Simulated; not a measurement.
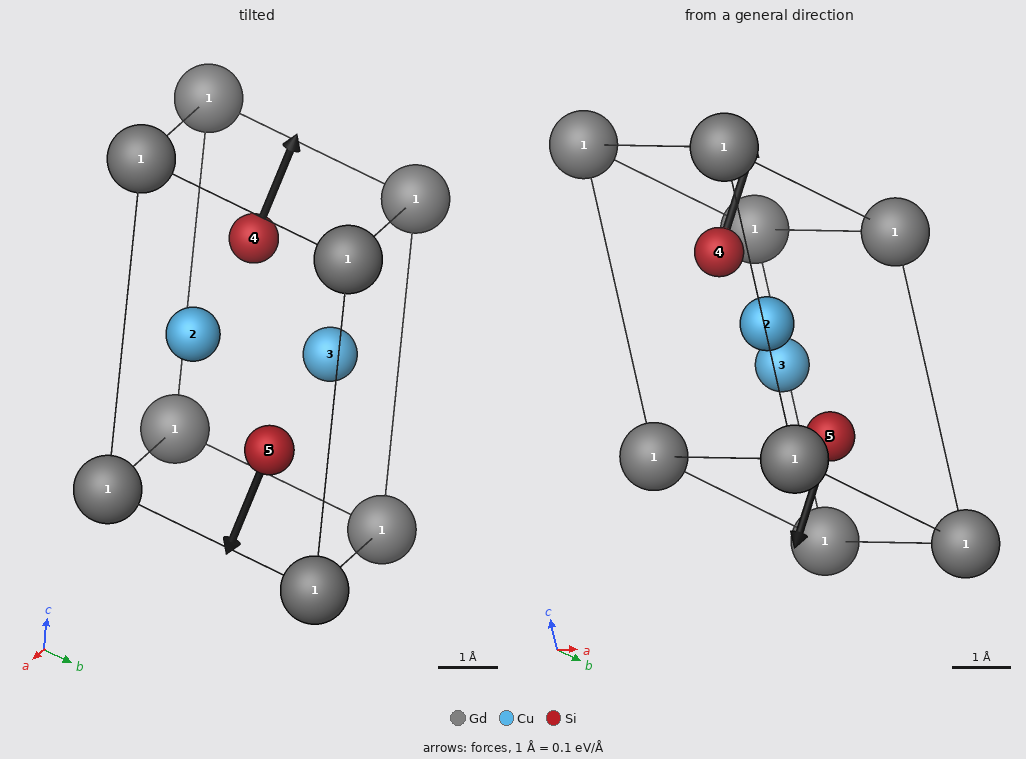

An orthographic spheres-only view of the structure, slightly off an axis and from a general direction. Lines trace the edges of the cell (the run's own, in a reduced setting). The arrows are the computed forces on the atoms.

System: GdCu$_{2}$Si$_{2}$. Electronic-structure method: unnamed code, DFT HSE06, scalar-relativistic, plane waves, PAW. Parameters: plane waves up to 420 eV, k-points about 0.28 Å⁻¹ apart, Gaussian smearing of 0.05 eV, collinear spins.

**Is the structure at a minimum of the energy?**

No. The atoms still feel forces of up to about 0.17 eV/Å, above a usual threshold of 0.01 to 0.03 eV/Å.

**Which atom is pushed hardest?**

Si4 and Si5, about 0.17 eV/Å.

Origin of the cell: a structure type known for this compound. Earlier steps of the study may have refined or changed the cell and positions. It went into a calculation with the program.

Cost: the HSE06 single point behind this (5 atoms in its input) needed 6.2 min on 4 threads of Intel Xeon Platinum 8488C (Sapphire Rapids), with a peak memory of 6.1 GiB. The host was shared with other jobs. The program was a development build.
